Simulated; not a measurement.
System: Li, space group Fd-3m (No. 227).

Structure:
```
CELL_PARAMETERS angstrom
0.00000 3.00183 3.00183
3.00183 0.00000 3.00183
3.00183 3.00183 0.00000
ATOMIC_POSITIONS crystal
Li 0.12500 0.12500 0.12500
Li 0.87500 0.87500 0.87500
```

How it was computed, with an electronic-structure code: plane-wave DFT, scalar-relativistic PAW made under PBE with cores redone for the functional, no dispersion; the given relaxed cell is scaled uniformly, energy at zero smearing counts from the unscaled cell, pressure at the given Fermi-Dirac smearing is positive in compression. Level: RPBE, no spin polarisation.

wave cutoff 420 eV; smearing width 0.1 eV; k mesh 10×10×10.

V(given) is 27.05 Å³/atom; the printed pressures vanish at a volume slightly off the minimum of the energy fit, as a finite basis (Pulay stress) and smearing make them.

Predict the energy change per atom and pressure against V/V(given). The V/V(given) takes the values 0.88, 0.92, 0.96, 1.00, 1.04, 1.08, 1.12.

A third-order Birch–Murnaghan fit gives V0 = 27.03 Å³/atom, B0 = 5.17 GPa. The energy change per atom is 7.30 meV at V/V(given) 0.88 and 5.47 meV at 1.12; the lowest computed point is at V/V(given) 1.00 (0.00 meV), and no other minimum shows. The pressure falls from 0.85 GPa at V/V(given) 0.88 to −0.46 GPa at 1.12, and changes sign near 1.01.

```json
{"V/V(given)": "0.88", "energy change per atom (meV)": "7.30", "pressure (GPa)": "0.85"}
{"V/V(given)": "0.92", "energy change per atom (meV)": "3.04", "pressure (GPa)": "0.54"}
{"V/V(given)": "0.96", "energy change per atom (meV)": "0.70", "pressure (GPa)": "0.27"}
{"V/V(given)": "1.00", "energy change per atom (meV)": "0.00", "pressure (GPa)": "0.04"}
{"V/V(given)": "1.04", "energy change per atom (meV)": "0.69", "pressure (GPa)": "-0.15"}
{"V/V(given)": "1.08", "energy change per atom (meV)": "2.57", "pressure (GPa)": "-0.32"}
{"V/V(given)": "1.12", "energy change per atom (meV)": "5.47", "pressure (GPa)": "-0.46"}
```

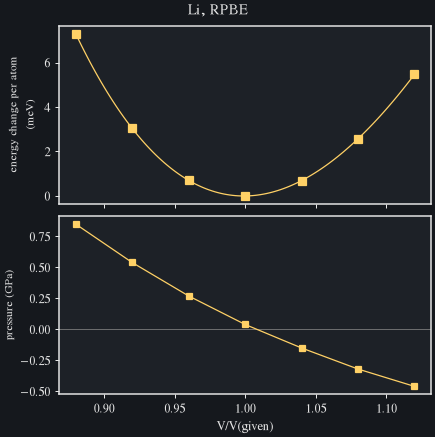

Run times: 7 timed runs behind this (RPBE equation of state; inputs of 2 atoms) needed 0.43 to 0.69 s of wall time each (median 0.46 s), on 2 threads of Arm Neoverse V2. The hosts were shared with other jobs. The program was a development build.
